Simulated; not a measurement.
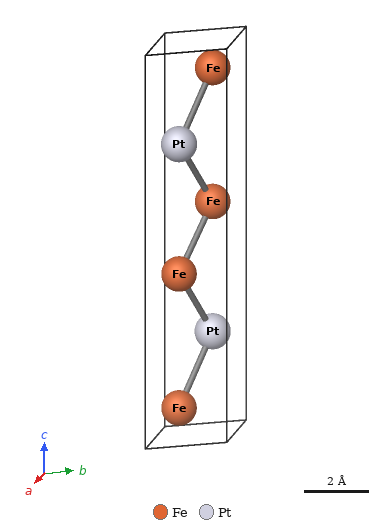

An orthographic ball-and-stick view of the structure, slightly off an axis. The lines enclose the conventional unit cell; boundary atoms appear with their images. Cell: a = 2.69 Å, b = 2.69 Å, c = 12.96 Å, α = 90.00°, β = 90.00°, γ = 120.00°.

Starting structure: a structure type filled with these elements by a generator (whether the compound takes this form wasn't checked). Earlier steps of the study, as a rule a relaxation of our own, may have changed the cell and positions, so they can lie some per cent off the listed ones. A calculation with the program used it as input.

Describe the arrangement of the atoms.

Its composition is Fe2Pt. Space group P6_3/mmc (No. 194), lattice primitive hexagonal. It has 6 atoms to the cell (4 Fe, 2 Pt). Around each Fe lie nine Fe and three Pt in an anticuboctahedral arrangement (about 2.6 to 2.7 Å to Fe, 2.7 Å to Pt). The coordination shell of Pt holds six Fe and six Pt in an anticuboctahedral arrangement (about 2.7 Å to Fe, 2.7 Å to Pt). The bonds build a three-dimensional framework.

The numbers come from an electronic-structure code, DFT PBE, scalar-relativistic, plane waves, PAW, using a plane-wave cutoff of 420 eV, Brillouin-zone sampling on an 18×18×4 mesh, Gaussian smearing of 0.1 eV, collinear spins.

Which atoms carry magnetic moments in this run, and how do they order?

The state reached is ferromagnetic. Sizes: Fe 2.8 μB and Pt 0.3 μB; net moment 11.6 μB in the run's cell of 6 atoms.

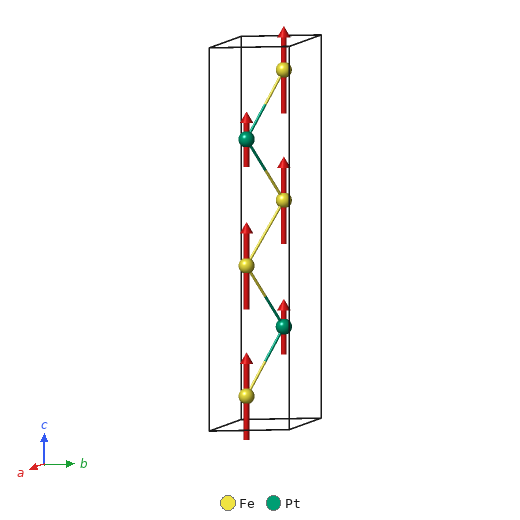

Site moments above 0.25 μB as arrows, small induced ones on non-metal atoms left out (red along the largest or up, blue against, purple across). The run's cell of 6 atoms is drawn.

What does the calculation say: metal or gapped?

No gap: in this calculation bands cross the Fermi level.

How charged are the atoms, by the Bader scheme?

Fe +0.24 e; Pt -0.48 e.

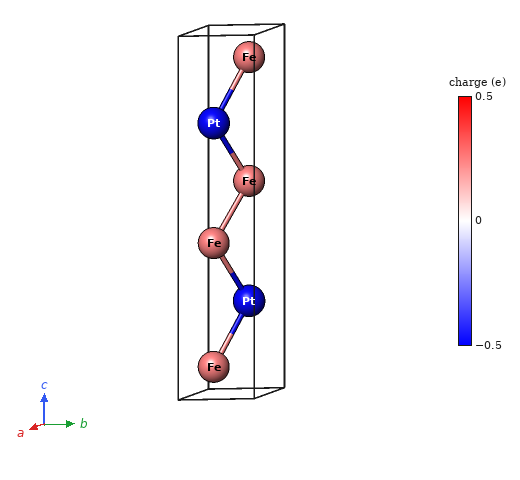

The atoms coloured by those charges. The run's cell of 6 atoms is drawn.

Does the calculation find this structure at rest?

Yes. All forces vanish to within 0.01 eV/Å. The pressure is 0.0 GPa, close to zero.

Run time: a run of the calculation behind this (6 atoms in its input, 2 SCF iterations) needed 2.6 min (wall time) on one thread of Intel Xeon Platinum 8223CL (Skylake/Cascade Lake), with a peak memory of 0.98 GiB. Launch command: `dft run input.yaml --threads 1 --pin off --max-ram 2560MiB --backend cpu --events-out ev --progress --plain --runs-dir out`. The host was shared, so the time is rough. The program was a development build.
